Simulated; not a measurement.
GW calculation, with input and output: BaF$_{2}$

BaF$_{2}$ (Fm-3m, 3 atoms in the cell), computed with DFT, PBE, plane waves, PAW, no spin polarisation.

The structure was built on a prototype by a generator. The geometry comes from this level: r2SCAN. It belongs to a series of runs on one base structure; here: G0W0 settings.

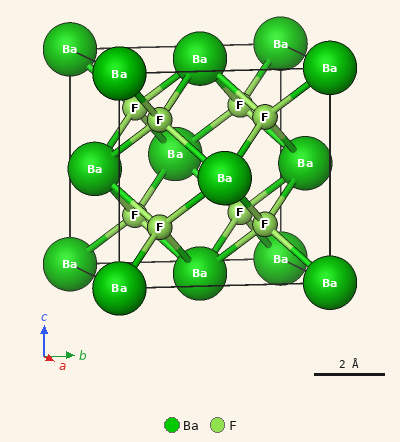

Fig. 1: The structure (ball-and-stick view of the cell 4 times as large as that of the calculation, set on its symmetry axes, seen slightly off an axis).

**The input**
```yaml
crystal:
  lattice:
    - [0.0, 3.0971637718, 3.0971637718]
    - [3.0971637718, 0.0, 3.0971637718]
    - [3.0971637718, 3.0971637718, 0.0]
  atoms:
    - { symbol: Ba, position: [0.0, 0.0, 0.0] }
    - { symbol: F, position: [0.25, 0.25, 0.25] }
    - { symbol: F, position: [0.75, 0.75, 0.75] }
kpoints:
  mp_grid: { grid: [4, 4, 4] }
hamiltonian:
  xc: pbe
scf:
  occupations: { method: fixed }
gw:
  n_empty_bands: 30
  ecut_chi: 40
  qp_bands: [v1, c1]
  qp_kpoints: band_edges
  screening: { model: contour_deformation }
```

Launch command:
```bash
dft run input.yaml --threads 4 --pin off --max-ram 3686MiB --backend cpu --events-out ev --progress --plain --runs-dir out
```

**What the program printed**
```
Engine: dft, aarch64-unknown-linux-gnu
Pseudopotentials: kind: paw
Pseudopotential: Ba, paw, valence charge 10, recommended cutoff 420 eV (normal), Ba.paw
Pseudopotential: F, paw, valence charge 7, recommended cutoff 420 eV (normal), F.paw
Functional definition: PBE
  parameter kappa = 0.804
  parameter beta = 0.06672455060314922
  exchange = pbe_x(kappa = kappa, mu = beta*pi^2/3)
  correlation = pbe_c(beta = beta)
Crystal: 3 atoms, lattice volume = 59.419 Å³
Basis set: ecut = 420 eV, 1211 PW (Γ)
Bands: 16, of which v1, the nominal top of the filled ones, is band 12 counted from 1 (11 counted from 0)
Symmetry: 48 space group operations
Space group: Fm-3m (ITA 225), of the structure as read, at distance tolerance 3.9e-5 Å
k-points: 8 of 64
Non-local potential: Ba, projectors of the file, l = 0: 3, l = 1: 2, l = 2: 2, l = 3: 2
Non-local potential: F, projectors of the file, l = 0: 2, l = 1: 2, l = 2: 1
PAW form: soft (Blöchl's): semilocal exchange-correlation on the pseudo side does not see the compensation charge
PAW one-centre angular grid: Ba, 194 points (default); XC on 64 Gauss nodes
PAW one-centre angular grid: F, 110 points (default); XC on 64 Gauss nodes
Initial density: superposition of atomic densities (neutral atoms: chi_scale 0, normalization atom), corrected by the library's trained network
Initial wavefunctions: pseudopotential atomic-orbital guess
Functional: x = pbe(κ = 0.804, μ = 0.2195149727645171), c = pbe(β = 0.06672455060314922)
SCF iter   1: F=—  HF=-7572.402160 eV  |F-HF|=—  |Δ(HF+E_count)|=         —  Δρ=5.26e-4  dr2=1.24e-4  ethr=1.77e-3  ⟨swp⟩=5.4  Hψ=672  notcnv=0  defer=12
preconditioner: auto → none  [insulator: Δε(μ)=6.835 eV  Ē_g=16.754 eV  n_scr=14 (ndim 8)  ℏωp=23.6 eV  f_vac=0.138  ε∞_Penn≈3.0]
SCF iter   2: F=—  HF=-7572.402538 eV  |F-HF|=—  |Δ(HF+E_count)|=   3.79e-4  Δρ=6.36e-4  dr2=1.56e-4  ethr=5.16e-7  ⟨swp⟩=2.2  Hψ=309  notcnv=0  defer=13
SCF iter   3: F=—  HF=-7572.402559 eV  |F-HF|=—  |Δ(HF+E_count)|=   2.09e-5  Δρ=1.58e-4  dr2=7.74e-6  ethr=5.16e-7  ⟨swp⟩=2.0  Hψ=189  notcnv=0  defer=9
SCF iter   4: F=—  HF=-7572.402627 eV  |F-HF|=—  |Δ(HF+E_count)|=   6.77e-5  Δρ=1.21e-4  dr2=6.62e-6  ethr=3.22e-8  ⟨swp⟩=2.0  Hψ=239  notcnv=0  defer=11
iter 5 did not close the SCF: its close was put off for the readings that it lacked (scf_convergence_deferred on its scf_iter line)
SCF iter   5: F=-7572.402627 eV  HF=-7572.402627 eV  |F-HF|=1.13e-7  |Δ(HF+E_count)|=   2.33e-7  Δρ=1.41e-5  dr2=8.35e-8  ethr=2.76e-8  ⟨swp⟩=2.0  Hψ=176  notcnv=0  defer=11
SCF iter   6: F=-7572.402627 eV  HF=-7572.402627 eV  |F-HF|=5.55e-9  |Δ(HF+E_count)|=   1.61e-7  Δρ=5.16e-6  dr2=1.19e-8  ethr=3.48e-10  ⟨swp⟩=5.6  Hψ=798  notcnv=0
SCF 1 converged in 6 iterations: F = -7572.402627 eV  dr2 = 1.19e-8
  greatest PAW one-centre occupation: 0.955 electrons in one spin orbital (limit 2), on the Ba atom at site 0 (counted from 0), in its partial waves of l = 0
```

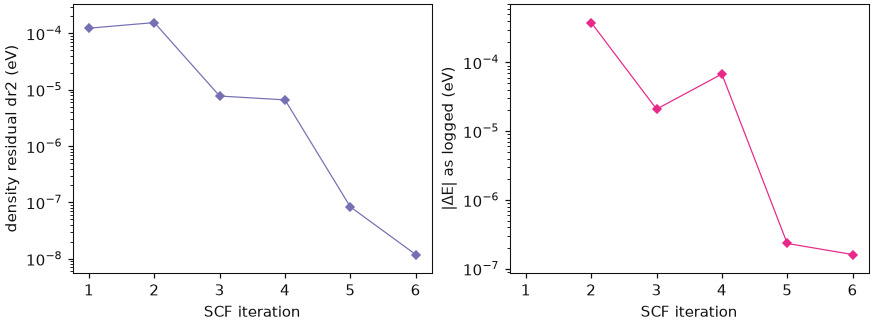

Fig. 2: Convergence of the self-consistent field: density residual dr2 and size of the energy change against the SCF iteration. The residual falls almost steadily, with no more than small rises.

```
NSCF: frozen V_eff on 8 k-points
G₀W₀ screening: q 1/8
G₀W₀ screening: q 2/8 (q-point 5)
G₀W₀ screening: q 3/8 (q-point 6)
G₀W₀ screening: q 4/8 (q-point 2)
G₀W₀ screening: q 5/8 (q-point 4)
G₀W₀ screening: q 6/8 (q-point 8)
G₀W₀ screening: q 7/8 (q-point 3)
G₀W₀ screening: q 8/8 (q-point 7)
G₀W₀ self-energy: k 1/8
G₀W₀ self-energy: k 2/8
G₀W₀ self-energy: k 3/8
G₀W₀ self-energy: k 4/8
G₀W₀ self-energy: k 5/8
G₀W₀ self-energy: k 6/8
G₀W₀ self-energy: k 7/8
G₀W₀ self-energy: k 8/8
NSCF: frozen V_eff on 1 k-points
SCF converged after 6 iterations
Free energy (F): -7572.402627 eV
Harris-Foulkes:  -7572.402627 eV  (|F-HF|=5.55e-9)
Internal energy: -7572.402627 eV  (E = F + TS)
E sigma→0 (E₀):  -7572.402627 eV
Fermi energy:    3.155613 eV
--- Per-component energies (eV) ---
  E_band       = -100.957315
  E_kinetic    = 583.917303
  E_local      = -1548.109124  (includes V_loc(G=0)·N_el)
  E_nonlocal   = 203.540782
  E_hartree    = 585.292964
  E_xc         = -330.155562
  E_vxc        = -343.278447  (∫ρ·V_xc dr)
  E_paw        = -5626.611178  (= ΣΔE_a)
  E_vpaw       = -167.613406  (= ΣTr[D̂ρ^β])
  E_aug_tail   = 0.004139  (compensation charges beyond the density's cutoff)
  E_ewald      = -1440.281951
  E_smearing   = -0.000000  (= −TS)
  E_closure    = -0.000000  (closes the sum)
  Σ components = -7572.402627   (vs F -7572.402627, Δ=0.00e0)
--- Band table (eV; the first three rows and the last of 8) ---
  k-point 0: bands = ["-19.8152", "-15.7812", "-15.7102", "-4.6466", "-4.6466", "-4.6466", "1.6704", "1.6704", "1.6704", "3.0572", "3.0572", "3.0572", "9.9975", "12.4362", "12.4362", "14.6358"]
  k-point 1: bands = ["-19.7083", "-15.8677", "-15.8082", "-4.7402", "-4.7302", "-4.7302", "1.8874", "1.8874", "2.2232", "2.7388", "3.0001", "3.0001", "11.1527", "12.3996", "12.3996", "13.9661"]
  k-point 2: bands = ["-19.5923", "-16.0207", "-15.8494", "-4.8161", "-4.8095", "-4.8095", "2.0743", "2.0743", "2.4987", "2.7916", "2.9787", "2.9787", "12.3502", "12.4236", "12.4236", "12.7127"]
  k-point 7: bands = ["-19.5131", "-15.9996", "-15.9996", "-5.0645", "-4.7658", "-4.7658", "1.9393", "2.5577", "2.8067", "2.8067", "2.8516", "2.9388", "10.7385", "13.0157", "13.1198", "13.1198"]
--- G₀W₀: contour deformation, 5 samples at zero and on the imaginary axis and 2 off it, 64 q-points, 30 empty bands' worth ---
  eigenvalues of the whole cell's RPA ε∞ on this k-mesh (on a slab, of 1 + 4πα/V) = 2.2490, 2.2490, 2.2490; static W/v taken at q = 0 is 0.444642
  bands read: the sum over 42 bands ends inside a degenerate multiplet in 2 slots, whose members it reads at an even weight; the widest, k=0: bands 42 to 43 (counted from 1) at 1/2 each
  gw.qp_kpoints: band_edges: 8 of 8 stored k-points solved, in 1 pass; an edge of the gap read off the rows below is read off those points alone
    ik  band        ε_KS         Σx   Σc(E_QP)       V_xc       Z   E_QP_lin       E_QP  E_QP is
     0    12      3.0572   -30.8125     5.3489   -23.2274  0.7940     0.7542     0.8211  root
     0    13      9.9975    -4.8001    -2.8730    -8.7040  0.8858    11.0344    11.0284  root
     1    12      3.0001   -30.5970     5.2985   -23.0699  0.7948     0.7052     0.7715  root
     1    13     11.1527    -5.6718    -2.8230    -9.6453  0.8801    12.3111    12.3031  root
     2    12      2.9787   -30.5811     5.2529   -23.1163  0.7957     0.7019     0.7668  root
     2    13     12.3502    -7.6454    -3.0407   -12.7111  0.8718    14.4033    14.3752  root
     3    12      3.1087   -30.9797     5.3325   -23.4298  0.7948     0.8262     0.8913  root
     3    13     11.0821    -6.8197    -2.6930   -10.8922  0.8738    12.4735    12.4616  root
     4    12      3.0306   -30.8491     5.3314   -23.3036  0.7943     0.7511     0.8166  root
     4    13     10.9715    -6.5048    -2.7258   -10.7289  0.8733    12.4842    12.4698  root
     5    12      3.1556   -31.1066     5.3212   -23.5841  0.7954     0.8907     0.9543  root
     5    13     11.3602    -5.7207    -2.8317   -10.0214  0.8754    12.8435    12.8293  root
     6    12      2.9911   -31.1817     5.5018   -23.4415  0.7904     0.6837     0.7527  root
     6    13     10.4733    -6.9880    -2.5993   -11.0110  0.8731    11.9092    11.8969  root
     7    12      2.9388   -31.0725     5.5011   -23.3232  0.7901     0.6206     0.6906  root
     7    13     10.7385    -6.5494    -2.6864   -10.6972  0.8737    12.2132    12.1999  root
```

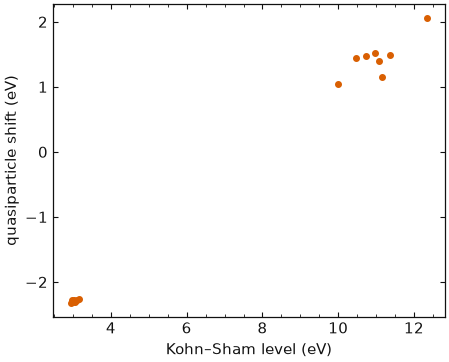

Fig. 3: Quasiparticle corrections (linearised) against the Kohn–Sham levels, for the bands and k-points computed. On this mesh the gap goes from 6.84 to 10.07 eV.

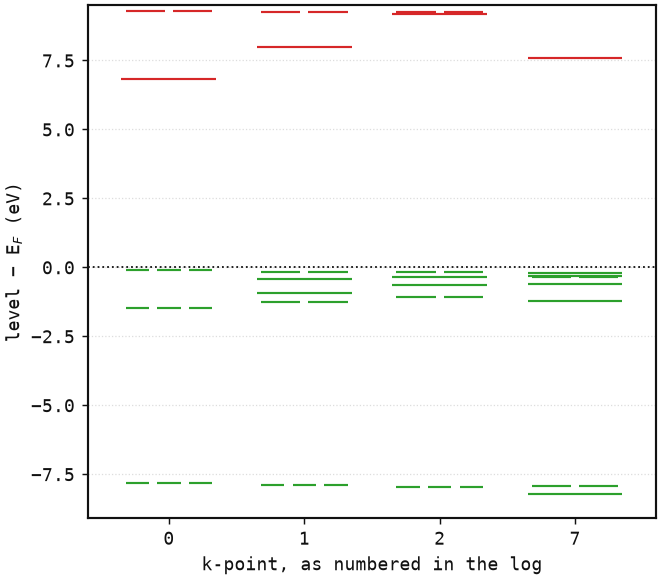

Fig. 4: Kohn–Sham levels near the Fermi level (dotted) at the few k-points that the log prints; levels within 0.02 eV of each other stand side by side. Among these points the highest filled and lowest empty levels are 6.94 eV apart; the gap on the full mesh, 6.84 eV, has an edge at a point that isn't printed.

**Results in brief**

- outcome: converged
- space group (tolerance 0.01 Å): Fm-3m (225)
- electrons treated: 24
- free energy: −7572.4026 eV
- Fermi energy: 3.156 eV
- gap on the k-point mesh: 6.84 eV
- quasiparticle gap on the mesh: 10.07 eV
- hardware: 4 threads of Arm Neoverse V2, 112 GiB of memory available, shared host
- wall time: 1.6 s (CPU time 4.7 s)
- peak memory: 0.29 GiB

Settings chosen away from the usual ones: G0W0 settings. The GW levels are not extrapolated in basis or mesh.
